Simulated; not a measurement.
# CoO: single-point calculation (part 3 of 3)

Continued. System: CoO (Pm-3m, 4 atoms in the cell). Method: DFT LDA+U, spin-orbit coupling, plane waves, PAW, Ueff = 1 eV on Co atom 1 d; Ueff = 1 eV on Co atom 3 d; cutoff 420 eV, 7×7×7 k-mesh, Gaussian smearing of 0.05 eV. The structure was built on a prototype by a generator; it need not be a known phase. It belongs to a series of runs on one base structure; here: canted directions free.

Geometry of the input (Å; fractional positions):
```
2.5705  0.0000  2.5705
0.0000  2.5705  2.5705
0.0000  0.0000  5.1411
Co 0.0000  0.0000  0.0000
O  0.5000  0.5000  0.7500
Co 0.0000  0.0000  0.5000
O  0.5000  0.5000  0.2500
```

Output, continued
```
  k-point 99: bands = ["-80.0693", "-80.0693", "-77.3477", "-77.3476", "-44.6162", "-44.6162", "-44.1025", "-44.1025", "-43.1582", "-43.1582", "-41.4257", "-41.4257", "-40.9188", "-40.9187", "-40.5222", "-40.5222", "-3.0362", "-3.0360", "-2.4450", "-2.4448", "7.3533", "7.3534", "8.6651", "8.6653", "9.7087", "9.7089", "11.0283", "11.0287", "11.4527", "11.4530", "12.3011", "12.3015", "12.5301", "12.5303", "12.5842", "12.5845", "13.4478", "13.4480", "13.6846", "13.6851", "14.6505", "14.6506", "15.2415", "15.2419", "15.4067", "15.4072", "16.4116", "16.4116", "16.6330", "16.6334", "17.0521", "17.0524", "22.5823", "22.5824", "22.7979", "22.7979"]
Occupation matrices written to [file]
--- Löwdin populations: 4 sites ---
  site symbol       q [e]
     0     Co     16.0113
     1      O      6.8547
     2     Co     16.0113
     3      O      6.8547
  spilling = 0.005827 (of n_electrons = 46.000000)
--- Occupation matrices: 2 shells (run DFT+U table (all-electron-ortho-atomic); ε = 1.12e-2) ---
  Co0 d_3D: site group Oh (m-3m)
  Co0 d_3D spinor Tr n = 7.4928  λ = 0.215 0.220 0.226 0.955 0.955 0.982 0.983 0.983 0.986 0.987  [3× xz 0.33 (T2g 1.00) G3/2g(0.66) | 2× x2-y2 0.50 (Eg 1.00) G3/2g(1.00) | 5× z2 0.20 (T2g 0.60) G3/2g(0.81)]
  specified occupation → Co0 d_3D spinor: matrix, ‖Δ‖_F = 1.1072, Tr Δ = -0.6428, displaced = 1.3483, d_λ = 0.3494; orbital distance = 1.2346
  Co2 d_3D: site group Oh (m-3m)
  Co2 d_3D spinor Tr n = 7.4928  λ = 0.215 0.220 0.226 0.955 0.955 0.982 0.983 0.983 0.986 0.987  [3× xz 0.33 (T2g 1.00) G3/2g(0.66) | 2× x2-y2 0.50 (Eg 1.00) G3/2g(1.00) | 5× z2 0.20 (T2g 0.60) G3/2g(0.81)]
  specified occupation → Co2 d_3D spinor: matrix, ‖Δ‖_F = 1.0996, Tr Δ = -0.6428, displaced = 1.3388, d_λ = 0.3494; orbital distance = 1.2252
  Tr n, λ and their labels are of the run-group-symmetrised matrices; stabiliser: 8 of 192 elements of G0×{1,Θ} (closed), max defect 5.6e-4 at τ = 2.4e-3
```

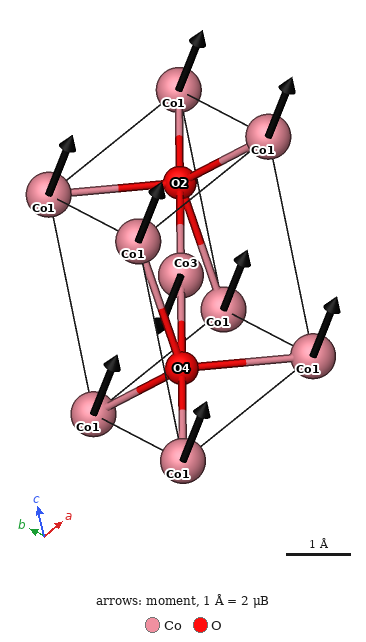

Figure 1. Magnetic moments of the sites as black arrows (ball-and-stick view of the reduced cell, seen slightly off an axis; atoms are numbered from 1 in the order of the input); small moments hardly show. Site moments: Co1, Co3 (2.25 μB). They are counted near the atoms and needn't add up to the moment of the cell.

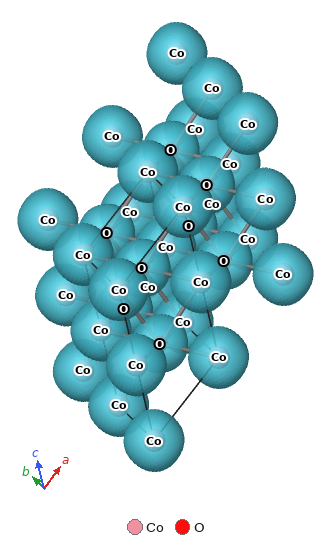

Figure 2. Isosurface of the valence charge density (pseudo) at 0.6 e/Å³ (cyan), seen slightly off an axis. Sticks mark near contacts. The outline is the calculation cell. At this value the density breaks into separate islands; it holds about 85 % of the electrons treated as valence (semicore included). It is pinched off along the Co–O (2.23 Å) contacts. On the grid the lowest density along these lines, outside the cores, is 0.35 e/Å³ (Co–O, 2.23 Å). The fields are those of the smooth PAW valence density.

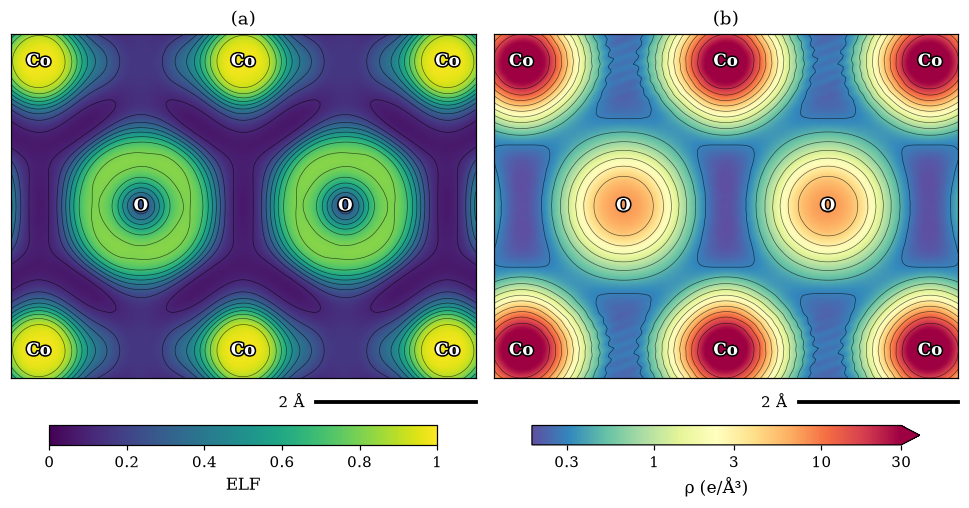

Figure 3. (a) ELF; (b) valence electron density on the (11̄0) plane of the calculation cell. The section cuts through Co and O sites. Co–O (2.23 Å): the density is about 0.36 e/Å³ at the midpoint; the ELF is about 0.15 at the midpoint. Away from the nuclei the density in this plane falls to 0.19 e/Å³ at its lowest. The strong features right at Co lie inside the PAW spheres (semicore, d or f shells) and say nothing about bonding.

Time and hardware: the run behind this (4 atoms in its input) needed 1.7 min of wall time on 2 threads of Arm Neoverse V2, with a peak memory of 0.87 GiB. Command: `dft run input.yaml --threads 2 --pin off --max-ram 3072MiB --backend cpu --events-out ev --progress --plain --runs-dir out`. The host was shared with other jobs. The program was a development build.
